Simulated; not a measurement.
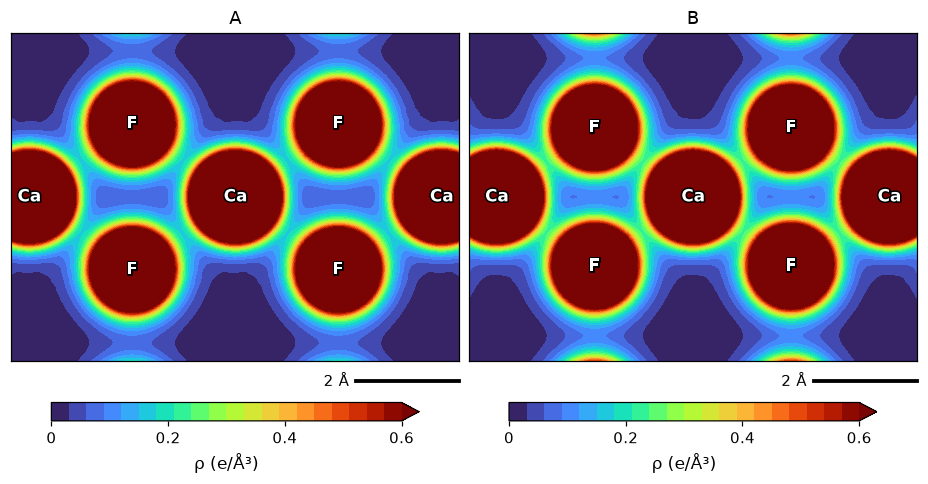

CaF$_{2}$. The valence charge density (pseudo) of two cells that differ in size, on the (011̄) plane of each (indices in the axes of the calculation cell), at one length scale and on one colour scale: A has 15.1 Å³ an atom and B 13.0.

The calculation used DFT, r2SCAN, plane waves, PAW.

In a PAW calculation such maps are meaningful between the atoms, not at the nuclei.

Question: What does the compression do to the bonding and the properties?

Answer: From the larger cell to the smaller, the shortest Ca–F contact goes from 2.45 to 2.33 Å, and the density at its midpoint from 0.17 to 0.24 e/Å³; the pressure goes from −8 to 2.9 GPa; the Kohn–Sham gap goes from 7.4 eV to 8.2 eV.

Time and hardware: of two timed runs behind this (r2SCAN single point), the shorter took 1.3 s of wall time and the longer 1.4 s, on 2 threads of AMD EPYC 7R13 (Zen 3). Shared hosts; development build.
